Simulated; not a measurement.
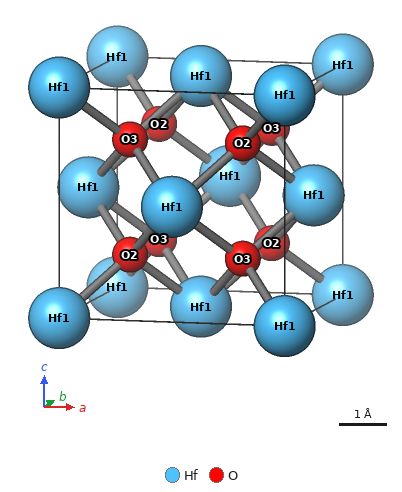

**Figure 1.** The structure as given in the input (ball-and-stick view of the cell 4 times as large as that of the calculation, set on its symmetry axes, seen slightly off an axis; atoms are numbered from 1 in the order of the input). An atom can appear more than once, as a periodic image. Near neighbours in the periodic cell (some may lie outside the picture): Hf has 8 O at 2.19 Å; O has 4 Hf at 2.19 Å.

HfO2: single-point calculation

System: HfO2 (Fm-3m, 3 atoms in the cell).
Method: DFT, PBEsol, plane waves, PAW, no spin polarisation.

The structure was built on a prototype by a generator. The geometry comes from this level: r2SCAN. It belongs to a series of runs on one base structure; here: basis.ecutrho_ratio = 12. Figures and captions count atoms from 1; the log counts them from 0 in places.

**Log**
```
scf.n_extra_bands = 4 over 19 filled bands (N_el = 38.0): the run solves 23 bands
Engine: dft, aarch64-unknown-linux-gnu
Pseudopotentials: kind: paw
Pseudopotential: Hf, paw, valence charge 26, recommended cutoff 420 eV (normal), Hf.paw
Pseudopotential: O, paw, valence charge 6, recommended cutoff 420 eV (normal), O.paw
Functional definition: PBEsol
  exchange = pbesol_x
  correlation = pbesol_c
Crystal: 3 atoms, lattice volume = 32.357 Å³
Basis set: ecut = 420 eV, 609 PW (Γ), exchange–correlation on 90×90×90 points (8 copies of the dense FFT grid, shifted against one another)
Bands: 23, of which v1, the nominal top of the filled ones, is band 19 counted from 1 (18 counted from 0)
Symmetry: 48 space group operations
Space group: Fm-3m (ITA 225), of the structure as read, at distance tolerance 3.2e-5 Å
k-points: 16 of 216
Non-local potential: Hf, projectors of the file, l = 0: 3, l = 1: 2, l = 2: 2, l = 3: 3
Non-local potential: O, projectors of the file, l = 0: 2, l = 1: 2, l = 2: 1
PAW form: soft (Blöchl's): semilocal exchange-correlation on the pseudo side does not see the compensation charge
PAW frozen core: Hf, regenerated for the run's functional, and the local potential with it (the file was generated under x = pbe(κ = 0.804, μ = 0.2195149727645171), c = pbe(β = 0.06672455060314922))
PAW frozen core: O, regenerated for the run's functional, and the local potential with it (the file was generated under x = pbe(κ = 0.804, μ = 0.2195149727645171), c = pbe(β = 0.06672455060314922))
PAW one-centre angular grid: Hf, 590 points (default); XC on 64 Gauss nodes
PAW one-centre angular grid: O, 110 points (default); XC on 64 Gauss nodes
Initial density: superposition of atomic densities (neutral atoms: chi_scale 0, normalization atom), corrected by the library's trained network
Initial wavefunctions: pseudopotential atomic-orbital guess
Functional: x = pbesol(κ = 0.804, μ = 0.12345679012345678), c = pbesol(β = 0.046)
SCF iter   1: F=—  HF=-16725.090213 eV  |F-HF|=—  |Δ(HF+E_count)|=         —  Δρ=1.70e-2  dr2=7.37e-2  ethr=1.77e-3  ⟨swp⟩=4.1  Hψ=1203  notcnv=0  defer=31
preconditioner: auto → none  [insulator: Δε(μ)=3.471 eV  Ē_g=18.161 eV  n_scr=14 (ndim 8)  ℏωp=39.2 eV  f_vac=0.064  ε∞_Penn≈5.7]
SCF iter   2: F=—  HF=-16725.079066 eV  |F-HF|=—  |Δ(HF+E_count)|=   1.11e-2  Δρ=1.04e-2  dr2=2.85e-2  ethr=1.94e-4  ⟨swp⟩=2.0  Hψ=765  notcnv=0  defer=32
SCF iter   3: F=—  HF=-16725.071307 eV  |F-HF|=—  |Δ(HF+E_count)|=   7.76e-3  Δρ=1.33e-3  dr2=2.35e-4  ethr=7.51e-5  ⟨swp⟩=2.0  Hψ=617  notcnv=0  defer=32
SCF iter   4: F=—  HF=-16725.071398 eV  |F-HF|=—  |Δ(HF+E_count)|=   9.06e-5  Δρ=5.39e-4  dr2=2.77e-5  ethr=6.19e-7  ⟨swp⟩=2.4  Hψ=661  notcnv=0  defer=31
SCF iter   5: F=—  HF=-16725.071428 eV  |F-HF|=—  |Δ(HF+E_count)|=   3.07e-5  Δρ=1.20e-4  dr2=1.41e-6  ethr=7.28e-8  ⟨swp⟩=2.5  Hψ=663  notcnv=0
SCF iter   6: F=-16725.071430 eV  HF=-16725.071430 eV  |F-HF|=3.11e-9  |Δ(HF+E_count)|=   2.01e-6  Δρ=8.00e-6  dr2=1.00e-8  ethr=2.63e-10  ⟨swp⟩=7.0  Hψ=1893  notcnv=0
SCF 1 converged in 6 iterations: F = -16725.071430 eV  dr2 = 1.00e-8
  greatest PAW one-centre occupation: 0.999 electrons in one spin orbital (limit 2), on the Hf atom at site 0 (counted from 0), in its partial waves of l = 3
SCF converged after 6 iterations
Free energy (F): -16725.071430 eV
Harris-Foulkes:  -16725.071430 eV  (|F-HF|=3.11e-9)
Internal energy: -16725.071430 eV  (E = F + TS)
E sigma→0 (E₀):  -16725.071430 eV
Fermi energy:    16.048247 eV
--- Per-component energies (eV) ---
  E_band       = 54.439632
  E_kinetic    = 771.025534
  E_local      = -5719.279540  (includes V_loc(G=0)·N_el)
  E_nonlocal   = -1140.967507
  E_hartree    = 2622.432476
  E_xc         = -443.505130
  E_vxc        = -453.234394  (∫ρ·V_xc dr)
  E_paw        = -7110.820614  (= ΣΔE_a)
  E_vpaw       = 1352.037839  (= ΣTr[D̂ρ^β])
  E_aug_tail   = 0.000004  (compensation charges beyond the density's cutoff)
  E_ewald      = -5705.278322
  E_core_change = 1.321667  (= ΣΔE_core)
  E_smearing   = -0.000000  (= −TS)
  E_closure    = -0.000000  (closes the sum)
  Σ components = -16725.071430   (vs F -16725.071430, Δ=0.00e0)
--- Forces (eV/Å), atoms counted from 1 ---
  atom   1  Hf    -0.00000000     0.00000000    -0.00000000
  atom   2  O     -0.00000000    -0.00000000     0.00000000
  atom   3  O     -0.00000000     0.00000000     0.00000000
  max |Σ_I F_I| component: 6.36e-18 eV/Å
--- Stress (GPa, compression-positive) ---
       -2.242491      -0.000000      -0.000000
        0.000000      -2.242491      -0.000000
       -0.000000       0.000000      -2.242491
  P = ⅓ Tr σ = -2.2425 GPa (-22.425 kbar)
--- Band table (eV; the first three rows and the last of 16) ---
  k-point 0: bands = ["-44.8997", "-13.4537", "-13.4537", "-13.4537", "-2.7270", "0.2182", "5.2027", "5.2027", "5.2027", "5.2720", "5.2720", "5.2720", "5.4888", "10.5513", "10.5513", "10.5513", "15.4194", "15.4194", "15.4194", "19.8376", "19.8376", "21.6938", "26.5513"]
  k-point 1: bands = ["-44.8960", "-13.5772", "-13.4672", "-13.4672", "-2.3628", "-0.0273", "5.2083", "5.2083", "5.2098", "5.2618", "5.2618", "5.2722", "5.4095", "10.8198", "10.8198", "11.3008", "14.6513", "14.9404", "14.9404", "20.3087", "20.3087", "22.6438", "25.4623"]
  k-point 2: bands = ["-44.8885", "-13.8095", "-13.4940", "-13.4940", "-1.6906", "-0.3665", "5.2146", "5.2146", "5.2307", "5.2498", "5.2498", "5.2728", "5.3120", "11.3547", "11.3547", "12.6713", "13.4416", "14.3296", "14.3296", "20.6797", "20.6797", "22.8273", "25.5318"]
  k-point 15: bands = ["-44.8798", "-13.8588", "-13.6792", "-13.5881", "-0.8323", "-0.6170", "5.2266", "5.2320", "5.2334", "5.2378", "5.2404", "5.2520", "5.2758", "10.0194", "11.5469", "12.9495", "13.9020", "14.5345", "15.8927", "20.4177", "21.3508", "22.8726", "23.5444"]
```

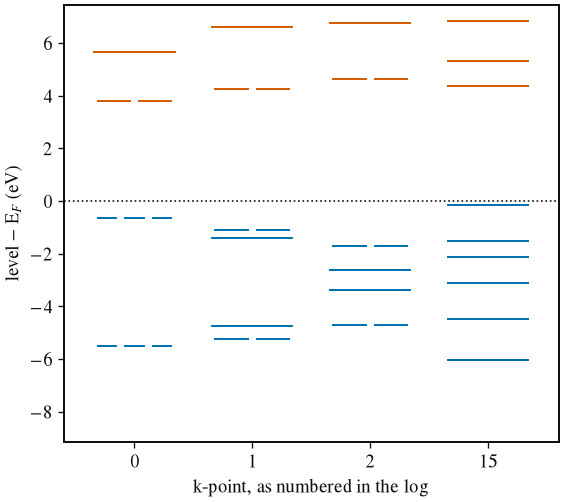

**Figure 2.** Kohn–Sham levels near the Fermi level (dotted) at the few k-points that the log prints; levels within 0.02 eV of each other stand side by side. Among these points the highest filled and lowest empty levels are 3.94 eV apart; the gap on the full mesh, 3.67 eV, has an edge at a point that isn't printed.

This output came from the following input.

**The input**
```yaml
crystal:
  lattice:
    - [0.0, 2.5291823194, 2.5291823194]
    - [2.5291823194, 0.0, 2.5291823194]
    - [2.5291823194, 2.5291823194, 0.0]
  atoms:
    - { symbol: Hf, position: [0.0, 0.0, 0.0] }
    - { symbol: O, position: [0.25, 0.25, 0.25] }
    - { symbol: O, position: [0.75, 0.75, 0.75] }
kpoints:
  mp_grid: { grid: [6, 6, 6] }
hamiltonian:
  xc: pbesol
scf:
  occupations: { method: fixed }
  n_extra_bands: 4
  max_iter: 67
output:
  forces: true
  stress: true
  eigenvalues: true
basis:
  ecutrho_ratio: 12
```

Run as:
```bash
dft run input.yaml --threads 4 --pin off --max-ram 3686MiB --backend cpu --events-out ev --progress --plain --runs-dir out
```

**Results in brief**

```csv
quantity,value
outcome,converged
space group (tolerance 0.01 Å),Fm-3m (225)
electrons treated,38
free energy,−16725.0714 eV
Fermi energy,16.048 eV
gap on the k-point mesh,3.67 eV
pressure,−2.24 GPa
largest force (length of the vector),under 0.001 eV/Å
hardware,"4 threads of Arm Neoverse V1, 112 GiB of memory available, shared host"
wall time,0.99 s (CPU time 1.7 s)
peak memory,0.36 GiB
```

**Remarks**

Settings noted for this run: basis.ecutrho_ratio = 12. Spin–orbit coupling is left out, which matters for Hf.
